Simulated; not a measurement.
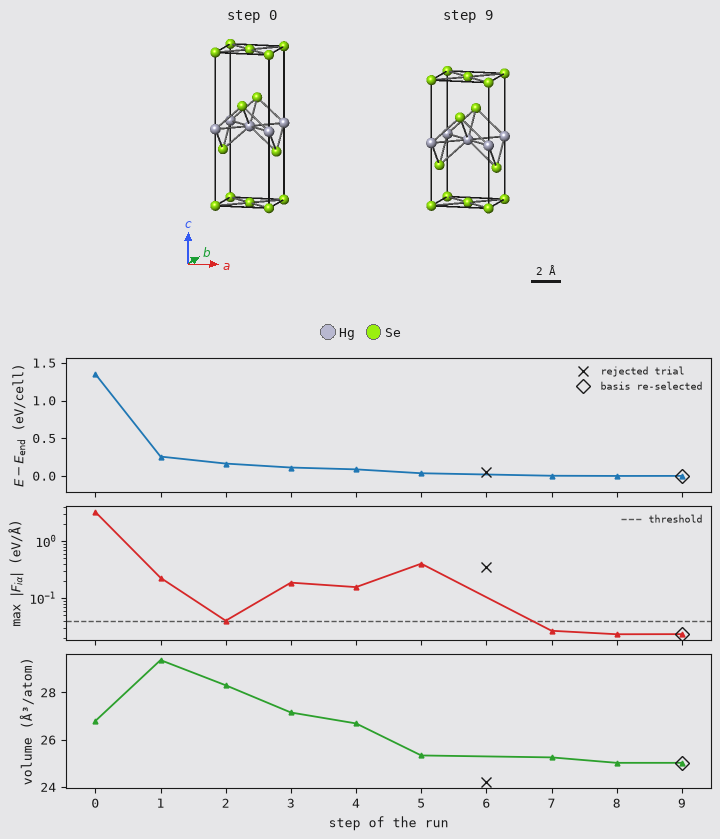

First and last geometry of a relaxation of crystalline HgSe2 (a generated structure, set up in P4/nmm) (coarse preliminary run), with the history of the run. A ball-and-stick model of the cell of the calculation, seen slightly off an axis.

Computed with an electronic-structure code, DFT PBE+D3(BJ), scalar-relativistic, plane waves, PAW. Settings: plane-wave cutoff 420 eV; k-point mesh 4 × 4 × 2; occupations gaussian; smearing width 0.1 eV; no spin polarisation; cell and atoms relaxed; force threshold 0.04 eV/Å; at most 70 steps.

**Read the history and describe the run.**

It converged. After 7 accepted moves (9 points after the start) the energy has fallen by 1.352 eV per cell of the calculation. The largest force component goes from 3.3 to 0.023 eV/Å. The pressure goes from 12.54 to 0.05 GPa. The line search rejected the trial step at point 6 of the run, counted from 0. At 1 point the geometry stayed and the basis and grid were re-selected for the new cell (energy shift of 0.6 meV per cell of the calculation at most each time). The largest moves relative to the cell, 0.48 Å, are those of Se atoms. Hg stays in place. Cell: a = b 3.862 → 4.122 Å (+6.7 %), c 10.778 → 8.838 Å (−18.0 %). Volume −6.6 %. Among the contacts that change: Se–Se 4.151 → 3.263 Å, Hg–Se 2.582 → 2.795 Å, Se–Se 2.731 → 2.915 Å, Hg–Hg 2.731 → 2.915 Å. The space group stays P4/nmm (No. 129).

```
step  E − E(0), meV/atom  largest force component, eV/Å  pressure, GPa  volume, Å³/atom                      note
   0                0.00                         3.2670          12.54           26.795                          
   1             -182.51                         0.2285          -0.34           29.371                          
   2             -197.99                         0.0404           0.02           28.305                          
   3             -206.77                         0.1879           0.42           27.154                          
   4             -210.81                         0.1569           0.02           26.691                          
   5             -219.40                         0.4044           0.99           25.337                          
   6             -217.55                         0.3542           1.93           24.199                  rejected
   7             -224.92                         0.0269          -0.37           25.255                          
   8             -225.37                         0.0233           0.05           25.025                          
   9             -225.27                         0.0235           0.05           25.025  same geometry, new basis
```

Limits of the set-up: the k-point mesh may be coarse for a cell with partly filled bands.

The PBE+D3(BJ) cell relaxation behind this (6 atoms in its input) took 2.8 min of wall time on one thread of Intel Xeon at 2.5 GHz (Skylake/Cascade Lake), with a peak memory of 0.49 GiB. Command: `dft run input.yaml --threads 1 --pin off --max-ram 2560MiB --backend cpu --events-out ev --progress --plain --runs-dir out`. The host was shared, and the program was a development build.
